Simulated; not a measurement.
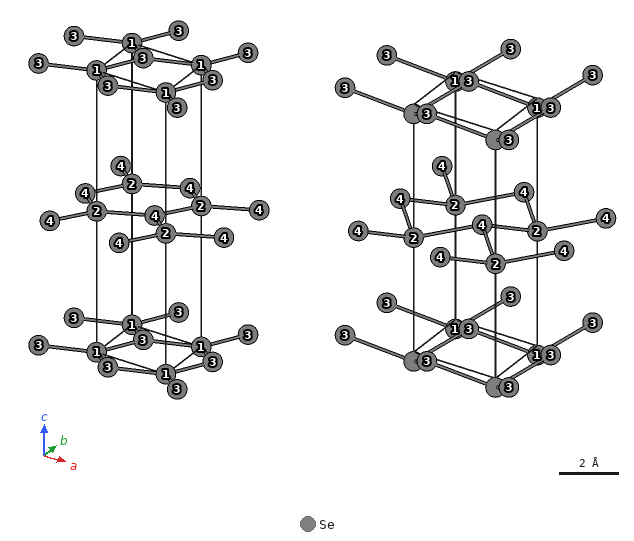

Two geometries of crystalline Se (built on the C_186 type) (coarse preliminary run), drawn at one scale. One is the start of a relaxation, the other its converged end. Style: ball-and-stick. Shown: the cell of the calculation, slightly off an axis.

Theory: DFT PBE, scalar-relativistic, plane waves, PAW. Set-up: plane-wave cutoff 420 eV; k-point mesh 6 × 6 × 2; occupations gaussian; smearing width 0.1 eV; no spin polarisation; cell and atoms relaxed; force threshold 0.04 eV/Å; at most 70 steps.

Q: Which of the two is the end point?

A: The right one is the relaxed one. Case: C type (P6_3mc, No. 186). After 12 accepted moves (15 points after the start) the energy has fallen by 2296 meV per atom. Largest force component: 0.79 eV/Å at the start, 0.0017 eV/Å at the end. The pressure goes from 47.87 to −0.02 GPa. The line search rejected the trial step at point 11 of the run, counted from 0. At 2 points the geometry stayed and the basis and grid were re-selected for the new cell (energy shift of 5.1 meV per atom at most each time). The largest moves relative to the cell, 0.32 Å, are those of Se1, Se2, Se3 and Se4. Se1 goes along −c. Cell: a = b 3.642 → 4.305 Å (+18.2 %), c 10.011 → 8.792 Å (−12.2 %). Volume +22.8 %. Near-neighbour distances that change, for instance: Se1–Se3 2.103 → 2.581 Å. Bond angles that change, for instance: Se3–Se1–Se3 119.9° → 113.1°. The space group stays P6_3mc (No. 186).

The PBE cell relaxation behind this (4 atoms in its input) took 35 s of wall time on one thread (processor not recorded). The program was a development build.
